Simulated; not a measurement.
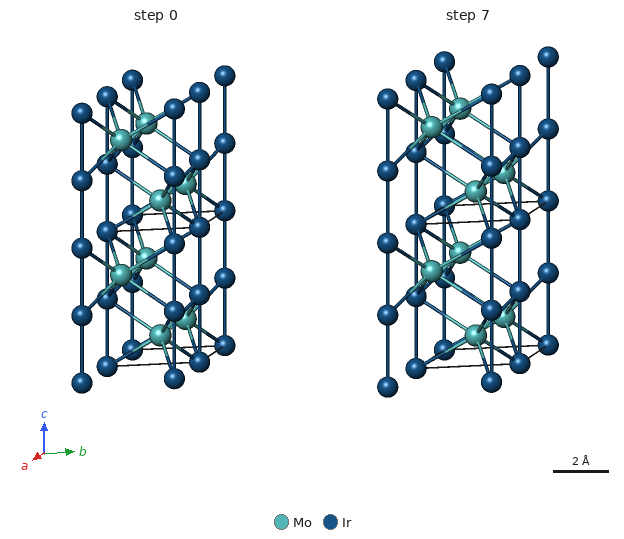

The structure of crystalline MoIr (a generated structure, set up in P6_3/mmc) (coarse preliminary run) before (left) and after (right) a relaxation, at one scale.

A ball-and-stick model of the cell of the calculation, repeated 2 × 1 × 2 with one cell outlined, seen slightly off an axis.

The calculation used an electronic-structure code, DFT PBE, scalar-relativistic, plane waves, PAW. (plane-wave cutoff 420 eV; k-point mesh 6 × 6 × 4; occupations gaussian; smearing width 0.1 eV; no spin polarisation; cell and atoms relaxed; force threshold 0.04 eV/Å; at most 70 steps)

### Describe what moved and what it gained.

The atoms keep their places relative to the cell (all moves are under 0.005 Å). The volume changes by +34.9 %, with a = b 3.474 → 3.904 Å (+12.4 %), c 4.988 → 5.328 Å (+6.8 %). Some distances before and after: Ir–Mo 2.362 → 2.618 Å, Ir–Ir 2.494 → 2.664 Å. Bond angles that change, for instance: Ir–Mo–Ir 63.7° → 61.2°. The space group stays P6_3/mmc (No. 194). The energy falls by 5.931 eV per cell of the calculation in 5 accepted moves (7 points after the start). All forces vanish by symmetry, so only the cell relaxes. Pressure: 135.28 GPa at the start and 0.16 GPa at the end. At 2 points the geometry stayed and the basis and grid were re-selected for the new cell (energy shift of 40.1 meV per cell of the calculation at most each time). Cost: 20 s on 1 thread of Arm Neoverse V2, with other jobs on the host, peak memory 0.36 GiB.
